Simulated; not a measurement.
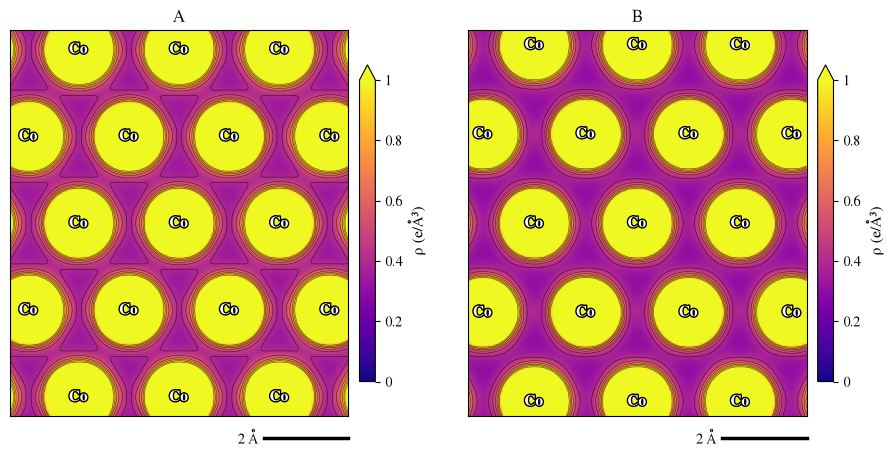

Co. The valence charge density (pseudo) of two cells that differ in size, on the (011) plane of each (indices in the axes of the calculation cell), at one length scale and on one colour scale; one has 9.6 and the other 10.4 Å³ an atom.

The calculation used an electronic-structure code, DFT, LDA (PW92), plane waves (420 eV) with PAW, scalar-relativistic.

In a PAW calculation such maps are meaningful between the atoms, not at the nuclei.

The larger cell:

```xyz
2
Lattice="2.4470 0.0000 0.0000 0.0000 2.4470 0.0000 0.0000 0.0000 3.4595" Properties=species:S:1:pos:R:3 pbc="T T T"
Co    0.0000    0.0000    0.0000
Co    1.2235    1.2235    1.7298
```

The smaller cell: a = 2.385 Å, b = 2.385 Å, c = 3.372 Å, α = 90.00°, β = 90.00°, γ = 90.00°.

**Which is the denser cell? Describe the effect of the change.**

Panel A is the smaller cell, by 7 % in volume. From the larger cell to the smaller, Co–Co goes from 2.45 to 2.38 Å, and the density at its midpoint from 0.37 to 0.41 e/Å³; the largest moment (Co) goes from 1.6 to 1.5 μB.

Time and hardware: of two timed runs behind this (inputs of 2 atoms), the shorter took 11 s of wall time and the longer 95 s, on 2 threads of Arm Neoverse V2. The hosts were shared, so the times are rough. The program was a development build.
